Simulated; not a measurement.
Cr2CoO4

Input

```
crystal:
  lattice:
    - [4.5541116007, 0.0, 0.0]
    - [0.0, 4.5541116007, 0.0]
    - [0.0, 0.0, 4.136494859]
  atoms:
    - { symbol: Cr, position: [0.0, 0.5, 0.5], spin: 2.25 }
    - { symbol: Cr, position: [0.5, 0.0, 0.5], spin: 2.25 }
    - { symbol: Co, position: [0.0, 0.0, 0.0], spin: -2.11 }
    - { symbol: O, position: [0.758475316, 0.758475316, 0.2761602156] }
    - { symbol: O, position: [0.241524684, 0.758475316, 0.7238397844] }
    - { symbol: O, position: [0.241524684, 0.241524684, 0.2761602156] }
    - { symbol: O, position: [0.758475316, 0.241524684, 0.7238397844] }
basis:
  ecutwfc: 420
kpoints:
  mp_grid: { grid: [8, 8, 8] }
  band_path:
    path:
      - [[0.0, 0.0, 0.0], [0.0, 0.5, 0.0], [0.5, 0.5, 0.0], [0.0, 0.0, 0.0], [0.0, 0.0, 0.5], [0.0, 0.5, 0.5], [0.5, 0.5, 0.5], [0.0, 0.0, 0.5]]
      - [[0.0, 0.5, 0.0], [0.0, 0.5, 0.5]]
      - [[0.5, 0.5, 0.0], [0.5, 0.5, 0.5]]
    npoints: 14
hamiltonian:
  xc: pbe
scf:
  occupations: { method: gaussian, width: 0.1 }
  n_extra_bands: 17
output:
  forces: true
  stress: true
  eigenvalues: true
  populations: true
  dos: { projected: true, de: 0.02, nscf_kmesh: { grid: [10, 10, 10] } }
  bader: true
  write_density: true
  write_potential: true
  elf: true
  volumetric_format: npy
magnetization:
  spin_polarized: true
checkpoint:
  read: start.run
  write: ck
  compress: false
  write_wavefunctions: false
  write_every: 100000
```

Launched as:

```sh
dft run input.yaml --threads 1 --pin off --max-ram 2560MiB --backend cpu --events-out ev --progress --plain --runs-dir out
```

Below, planes, directions and counts refer to the conventional cell (a = 4.55 Å, b = 4.55 Å, c = 4.14 Å, α = 90.00°, β = 90.00°, γ = 90.00°).

Space group P-42m; a structure from a database of computed crystals, not necessarily the ambient phase; a generated structure, not necessarily the stable one; spin-polarised.

The calculation used DFT PBE, scalar-relativistic, plane waves, PAW.

In a PAW calculation such maps are meaningful between the atoms, not at the nuclei.

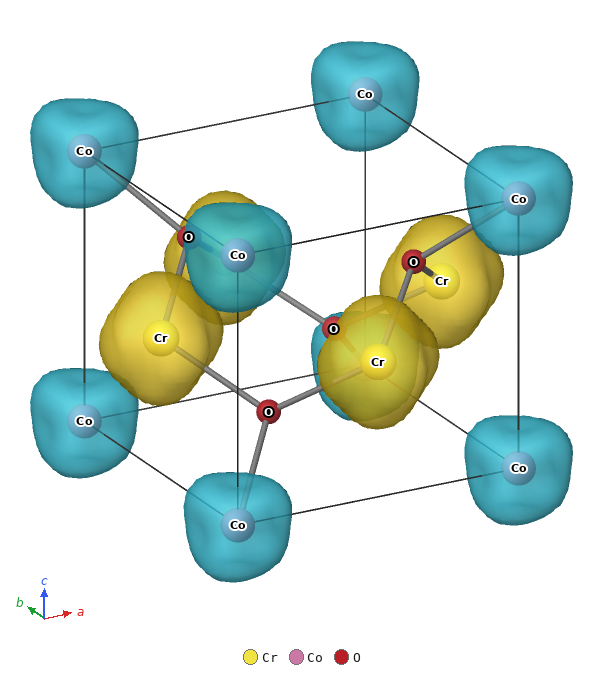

Figure 1. Isosurfaces of the magnetisation density (up minus down) at +0.2 (yellow) and −0.2 e/Å³ (cyan), seen at an oblique angle. Sticks mark near contacts.

### Describe the spin distribution.

The spin density sits on Cr: +2.0 μB (×2); Co: −1.9 μB in one cell of 7 atoms, with smaller moments on O (up to −0.07 μB): ferrimagnetic (opposed moments on unlike sites) in this solution. The cell of the calculation (7 atoms) carries 3.0 μB of net spin moment.

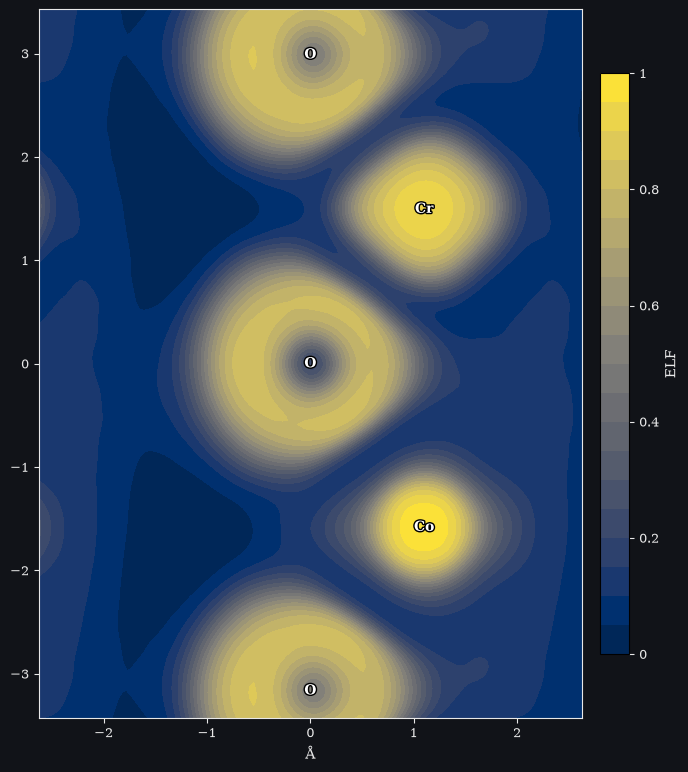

Figure 2. Electron localisation function on the (101) plane of the conventional cell.

### Interpret the plot.

- The plane passes through Cr, Co and O nuclei.
- Cr–O (1.86 Å): the ELF peaks at about 0.80 in the valence shell of O, 0.6 Å from its nucleus, and is about 0.20 at the midpoint (no localised pair shows between them).
- Co–O (1.93 Å): the ELF peaks at about 0.80 in the valence shell of O, 0.6 Å from its nucleus, and is about 0.15 at the midpoint (no shared electron pair shows on this line).
- The features right at Cr and Co lie inside the PAW spheres, where the map follows smoothed inner orbitals and isn't to be read closely.

### What Bader charges does the calculation give?

Electrons move from Cr and Co towards O. Bader charges: Cr +1.68, Co +1.05 and O −1.10 e.

### Metal or insulator at this level of theory?

It has no gap at the Fermi level in this calculation; for some compounds with open d or f shells that is a failure of the functional, or of the magnetic order tried, and not a property.

Run time: the run behind this (7 atoms in its input, 2 SCF iterations) took 5.3 min (wall time) on one thread of Arm Neoverse V1, with a peak memory of 0.73 GiB. The host was shared with other jobs. The program was a development build.
